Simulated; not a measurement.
Si$_{33}$C$_{31}$: several calculations on one system

**1. Relaxation**

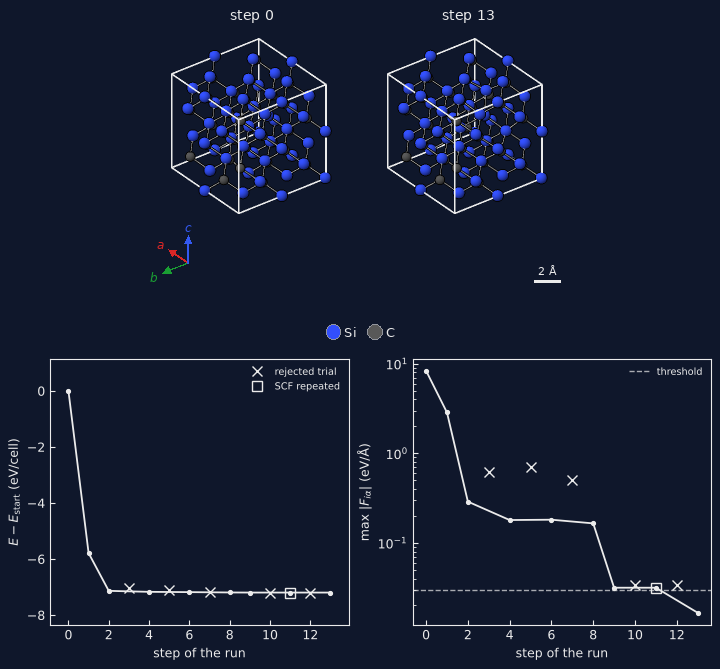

First and last geometry of a relaxation of a defect cell of composition Si33C31 (cell charge +2), with the history of the run. The picture is a ball-and-stick view of the cell of the calculation (origin shifted), seen from a free direction.

Theory: DFT, PBEsol, PAW, plane waves. Set-up: plane-wave cutoff 420 eV; k-point mesh 1 × 1 × 1; mesh shifted by (0.25, 0.25, 0.25); no spin polarisation; atoms relaxed in a fixed cell; force threshold 0.03 eV/Å; at most 80 steps.

Did the run converge, and what did it change?

It converged. Over 7 accepted moves (13 points after the start) the energy falls by 7.196 eV per cell of the calculation. The largest force component goes from 8.3 to 0.017 eV/Å. The line search rejected the trial steps at points 3, 5, 7, 10, 12 of the run, counted from 0. 1 step only repeated the SCF at the same geometry. The largest move is that of a Si atom, 0.38 Å roughly along [2 2 −1]. By element the largest moves are Si 0.38 Å, C 0.13 Å. The lattice vectors keep their values. Among the contacts that change: Si–Si 3.034 → 3.626 Å, Si–Si 3.059 → 3.616 Å, Si–Si 3.061 → 3.584 Å, Si–Si 3.087 → 3.603 Å. Among the angles between lasting bonds that change: Si–Si–C 111.1° → 96.5°, Si–Si–C 109.9° → 95.9°, Si–C–Si 111.4° → 99.3°.

```
step  E − E(0), meV/atom  largest force component, eV/Å                         note
   0                0.00                         8.3400                             
   1              -90.42                         2.8540                             
   2             -111.48                         0.2888                             
   3             -109.86                         0.6122                     rejected
   4             -112.03                         0.1798                             
   5             -110.77                         0.7043                     rejected
   6             -112.19                         0.1814                             
   7             -111.97                         0.4990                     rejected
   8             -112.37                         0.1650                             
   9             -112.43                         0.0316                             
  10             -112.43                         0.0338                     rejected
  11             -112.43                         0.0316  same geometry, SCF repeated
  12             -112.43                         0.0338                     rejected
  13             -112.43                         0.0166
```

Limits of the set-up: the cell is charged, on a uniform background, and energies carry no finite-size correction.

**2. Relaxation**

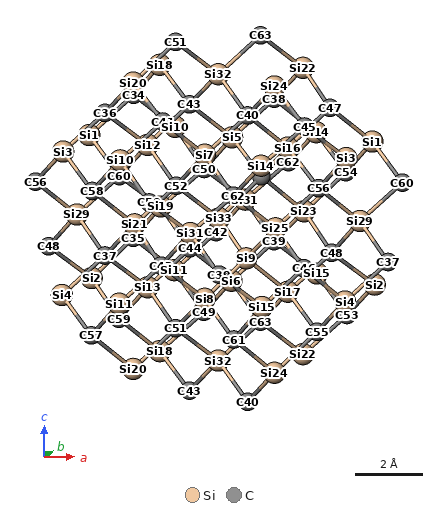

This is the input geometry for a relaxation of a defect cell of composition Si33C31 (cell charge −2). The picture is a ball-and-stick view of the atoms within 5.8 Å of the atom that moves most (axes of the cell of the calculation (origin shifted)), seen slightly off an axis.

The calculation used an electronic-structure code, DFT, PBEsol, PAW, plane waves.

Set-up: plane-wave cutoff 420 eV; k-point mesh 1 × 1 × 1; mesh shifted by (0.25, 0.25, 0.25); no spin polarisation; atoms relaxed in a fixed cell; force threshold 0.03 eV/Å; at most 80 steps.

```xyz
64
Lattice="8.7137 0.0000 0.0000 0.0000 8.7137 0.0000 0.0000 0.0000 8.7137" Properties=species:S:1:pos:R:3 pbc="T T T"
Si    8.6769    0.0025    8.6969
Si    0.0341    0.0131    4.3449
Si    0.0012    4.3791    8.7045
Si    8.6744    4.3813    4.3364
Si    4.3564    0.0195    0.0111
Si    4.3400    8.7032    4.3634
Si    4.3668    4.3463    8.7119
Si    4.3615    4.3500    4.3259
Si    5.4303    5.4388    5.4523
Si    2.1812    2.1951    0.0264
Si    2.1506    2.1985    4.3781
Si    2.1829    6.5354    8.7028
Si    2.1866    6.5344    4.3706
Si    6.5261    2.1613    8.6798
Si    6.5493    2.1784    4.3811
Si    6.4971    6.5356    0.0048
Si    6.5041    6.4983    4.3366
Si    2.1277    0.0279    2.1667
Si    2.1592    0.0182    6.5716
Si    2.1616    4.3592    2.1402
Si    2.1993    4.3695    6.5393
Si    6.5352    0.0360    2.1746
Si    6.5797    8.7022    6.5288
Si    6.5105    4.3523    2.1227
Si    6.5417    4.3522    6.5195
Si    0.0395    2.1876    2.1888
Si    0.0007    2.1736    6.5299
Si    8.7077    6.5669    2.2000
Si    0.0014    6.5465    6.5344
Si    4.3933    2.1893    2.1950
Si    4.3421    2.1589    6.5798
Si    4.3553    6.5477    2.1883
Si    4.3859    6.5229    6.5179
C     1.1211    1.0739    1.1097
C     1.0999    1.1170    5.4651
C     1.0814    5.4294    1.0695
C     1.0891    5.4132    5.4435
C     5.4414    1.0930    1.0871
C     5.4386    1.0930    5.4664
C     5.4686    5.4782    1.0845
C     3.2860    3.2666    1.1073
C     3.2387    3.2342    5.4398
C     3.2576    7.6259    1.1206
C     3.2690    7.6276    5.4519
C     7.6497    3.2532    1.0562
C     7.6163    3.3063    5.4518
C     7.5859    7.6071    1.1152
C     7.6428    7.5952    5.4200
C     3.2708    1.1303    3.2638
C     3.2948    1.0674    7.6165
C     3.2617    5.4233    3.2793
C     3.2706    5.4665    7.6094
C     7.6840    1.0961    3.2689
C     7.6575    1.0506    7.6200
C     7.6094    5.4422    3.2673
C     7.6531    5.4771    7.6353
C     1.0855    3.2611    3.2649
C     1.1140    3.2468    7.6620
C     1.0848    7.6397    3.2576
C     1.0991    7.6288    7.6001
C     5.4681    3.2896    3.2351
C     5.4532    3.2941    7.6125
C     5.4522    7.6032    3.2727
C     5.4675    7.6472    7.6950
```

> What does the optimiser find from here?

The largest moves, 0.32 Å, are those of Si17 and Si33. Si33 goes along [−1 1 1]. Largest moves by element: Si 0.32 Å, C 0.11 Å. The cell stays as it was. Near-neighbour distances that change, for instance: Si17–Si33 3.041 → 3.548 Å, Si8–Si17 3.034 → 3.539 Å, Si17–Si25 3.061 → 3.546 Å, Si8–Si25 3.093 → 3.538 Å. Among the angles between lasting bonds that change: Si2–C48–Si17 111.4° → 100.8°, Si9–Si33–C64 111.9° → 102.1°, Si9–Si17–C55 111.1° → 102.5°. The energy falls by 6.275 eV per cell of the calculation in 5 geometry steps. Largest force component: 7.3 eV/Å at the start, 0.022 eV/Å at the end. Cost: 20 s on 7 threads of Arm Neoverse-V2, peak memory 1.2 GiB.

After the run, drawn alike:

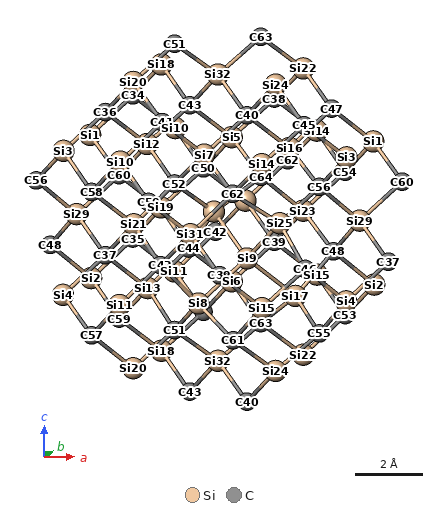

Limits of the set-up: the cell is charged, on a uniform background, and energies carry no finite-size correction.

**3. Defect**

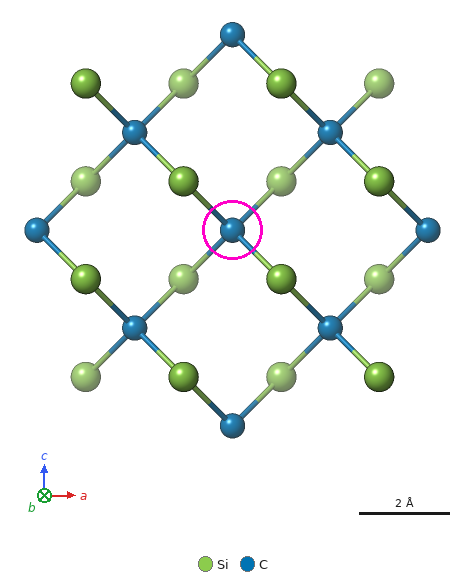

Perfect SiC. The picture is a ball-and-stick view of the atoms within 5.4 Å of one point, in a slice 3.4 Å thick across the line of sight, seen along the b axis.

Computed with DFT, PBEsol, PAW, plane waves. (plane-wave cutoff 420 eV; k-point mesh 1 × 1 × 1; mesh shifted by (0.25, 0.25, 0.25); no spin polarisation) Fermi-Dirac smearing of 0.01 eV. A uniform background neutralises the charged cell. The axes drawn are those of the host's conventional cell.

A carbon atom is replaced by silicon at the ringed place, in charge state +2. The supercell has 64 sites, and the atoms are relaxed at the host's cell.

Question: How do the neighbours respond?

Answer: In the host the C atom has 4 Si at 1.89 Å; the Si atom ends with 4 Si at 2.16 to 2.29 Å. Of the host's atoms, a silicon atom moves furthest from its site, by 0.34 Å. The Si atom itself moves about 0.07 Å from where it was put, the exact value depending on how a shift of the host is counted.

The relaxed defect, seen from the same direction:

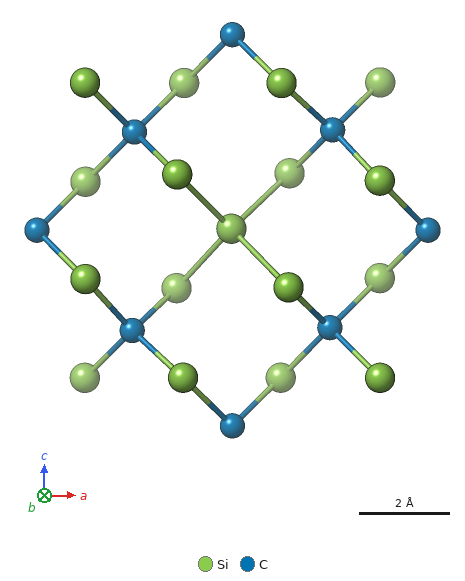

Limits of the set-up: the cell is charged, on a uniform background, and energies carry no finite-size correction.
